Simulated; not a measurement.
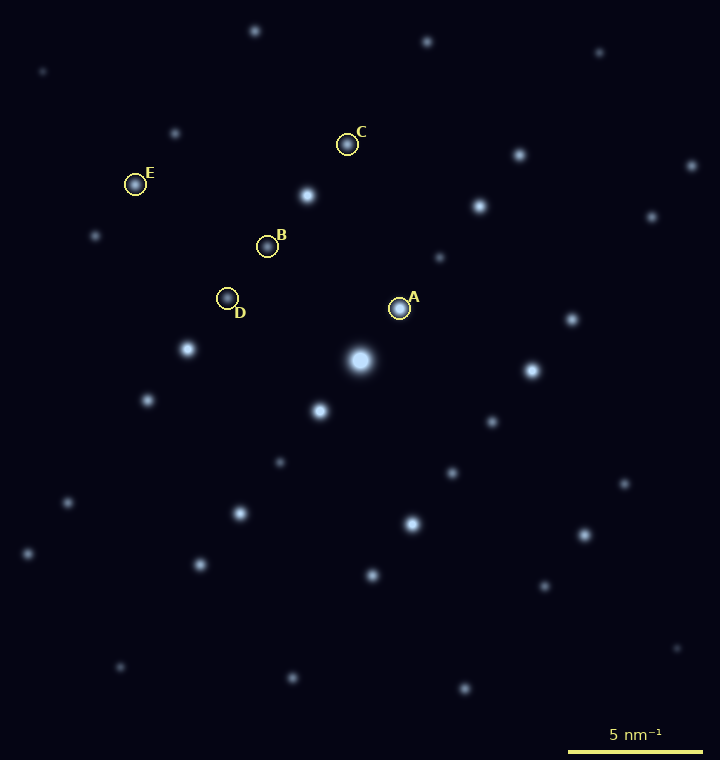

The pattern is a kinematic simulation for 120 kV electrons (no multiple scattering; isotropic B = 0.5 Å²). The zone axis points towards the electron source and the pattern is seen from the source side.

The sample is ThGe2, space group I4/mmm (No. 139), a = 4.18 Å, c = 8.21 Å. Structure: the geometry relaxed at fixed volume with DFT LDA, scalar-relativistic, plane waves, PAW; the starting structure was generated, so it need not be a known form of this composition.

Spot A is indexed 0 0 -2 and spot B -1 2 -1.

Q: Index the other marked spots.

A: C = 2A + B = -1 2 -5 (d = 1.235 Å). D = −A + B = -1 2 1 (d = 1.825 Å). E = −A + 2B = -2 4 0 (d = 0.936 Å).

Q: Find the zone axis.

A: The cross product of A and B is parallel to [210]; every spot obeys hu + kv + lw = 0.

Q: What are the spacings of A and B and the angle between them?

A: d(A) = 4.107 Å, d(B) = 1.825 Å, and the angle is 77.2°.

The LDA fixed-volume relaxation behind this (3 atoms in its input) took 33 s of wall time on 4 threads (processor not recorded). Launch command: `dft run input.yaml --threads 4 --pin off --max-ram 4096MiB --backend cpu --events-out ev --progress --plain --runs-dir out`. The program was a development build.
